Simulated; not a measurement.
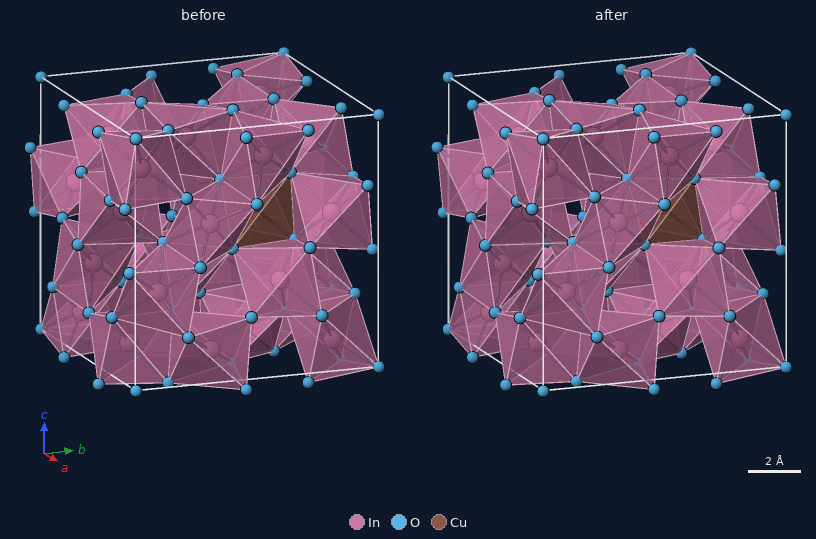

The structure of a defect cell of composition In30O48Cu (cell charge −1) before (left) and after (right) a relaxation, at one scale.

A polyhedral model of the cell of the calculation (origin shifted), seen slightly off an axis.

The calculation used an electronic-structure code, DFT, PBEsol, PAW, plane waves. Settings: plane-wave cutoff 420 eV; k-point mesh 1 × 1 × 1; mesh shifted by (0.25, 0.25, 0.25); collinear spin; atoms relaxed in a fixed cell; force threshold 0.03 eV/Å; at most 80 steps.

**Summarise the run.**

The energy falls by 2.212 eV per cell of the calculation in 8 geometry steps. The largest force component goes from 1.5 to 0.0077 eV/Å. The largest move is that of an O atom, 0.40 Å along [3 3 −1]. Largest moves by element: O 0.40 Å, In 0.15 Å, Cu 0.09 Å. The lattice vectors keep their values. Near-neighbour distances that change, for instance: Cu–O 2.129 → 1.839 Å, Cu–O 2.283 → 1.993 Å, Cu–O 2.146 → 1.920 Å, Cu–O 2.173 → 1.996 Å. Bond angles that change, for instance: O–In–O 77.4° → 97.1°, O–In–O 77.7° → 91.8°, O–In–O 79.3° → 92.7°. The run took 30 s on 1 × NVIDIA GB300 Max-Q with 8 threads of Arm Neoverse-V2, peak memory 2.3 GiB.

Limits of the set-up: the cell is charged, on a uniform background, and energies carry no finite-size correction.
